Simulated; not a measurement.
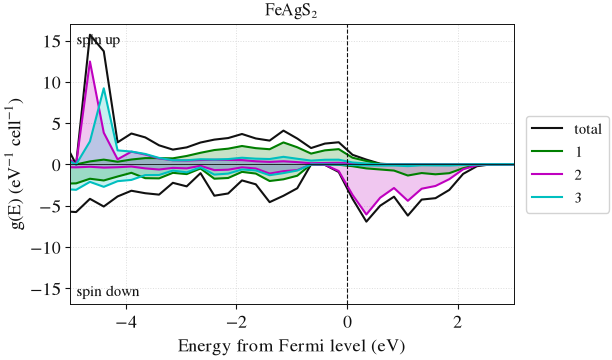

Density of states. Energies are counted from the Fermi level. The partial curves are projected on Löwdin-orthogonalised atomic shells. Spin-down states are drawn negative.

System: FeAgS2, space group I-42d (No. 122), 8 atoms in the cell, a structure borrowed from another compound.

Level of theory: DFT with r2SCAN, PAW plane waves, spin-polarised, 5×5×5 k mesh, Fermi-Dirac smearing of 0.1 eV.

Q: The numbered curves are projections. Which is which? The candidates: Ag, Fe, S.

A: 1 is S; 2 is Fe; 3 is Ag.

Q: Metal or insulator, and how many states lie at the Fermi level?

A: It is a metal. The density of states at the Fermi level isn't well fixed here: it changes fast, and within 0.3 eV it runs from 3 to 7.1 per eV and cell.

This magnetic state lies 80 meV an atom above the lowest one found. The structure was built from a prototype or by substitution, so it need not be a known phase. The cell is at 6 GPa in this functional.

Time and hardware: the run behind this (8 atoms in its input) took 2.1 min on one thread (processor not recorded). The program was a development build.
